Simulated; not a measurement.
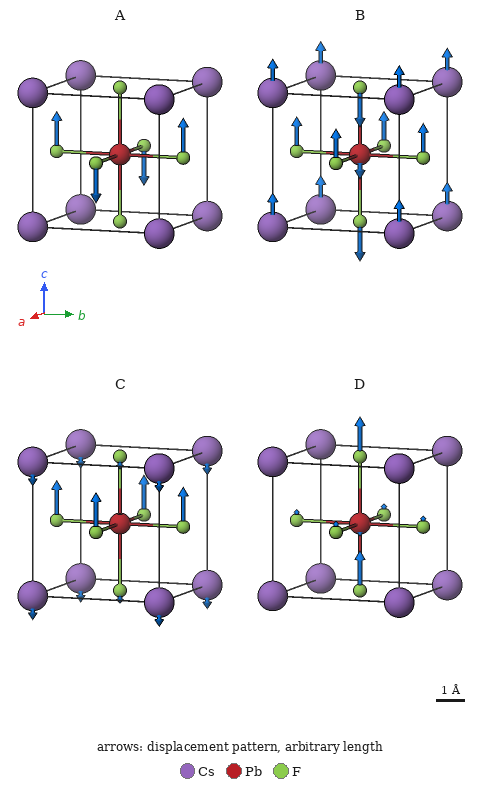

Four optical modes of solid CsPbF$_{3}$ (a generated structure) at a fixed volume at the zone centre, in no order (one member of each degenerate set). Displacements are drawn as blue arrows; their common scale and sign are arbitrary. A ball-and-stick model of the cell of the calculation, seen slightly off an axis. Only the shorter bonds are drawn.

The calculation used DFT PBE+D3(BJ), scalar-relativistic, plane waves, PAW. (plane-wave cutoff 420 eV; k-point mesh 6 × 6 × 6; occupations fixed; no spin polarisation)

Frequencies are those without the non-analytic (LO–TO) term.

Rank the modes by frequency, softest first.

C (27i cm⁻¹), A (40 cm⁻¹), B (61 cm⁻¹), D (164 cm⁻¹). C, T₁u: All motion is along c; the kinetic energy is shared as F 69 %, Cs 29 %, Pb 2 %. A, T₂u: The Cs and Pb atoms stay at rest; all motion is along c; atoms of one kind move against one another, with no net shift of their sublattice. B, T₁u: All motion is along c; it mainly bends the Cs–F, F–Pb bonds; the kinetic energy is shared as Cs 37 %, Pb 32 %, F 31 %. D, T₁u: The Cs atoms hardly move; all motion is along c; it stretches short F–Pb bonds (2.43 Å); the kinetic energy is shared as F 85 %, Pb 15 %.

Cost: the PBE+D3(BJ) phonon run behind this took 82 s of wall time on 2 threads of Intel Xeon Platinum 8375C (Ice Lake), with a peak memory of 1.4 GiB. Command: `dft run input.yaml --threads 2 --pin off --max-ram 5120MiB --backend cpu --events-out ev --progress --plain --runs-dir out`. The host was shared, so the time is rough. The program was a development build.
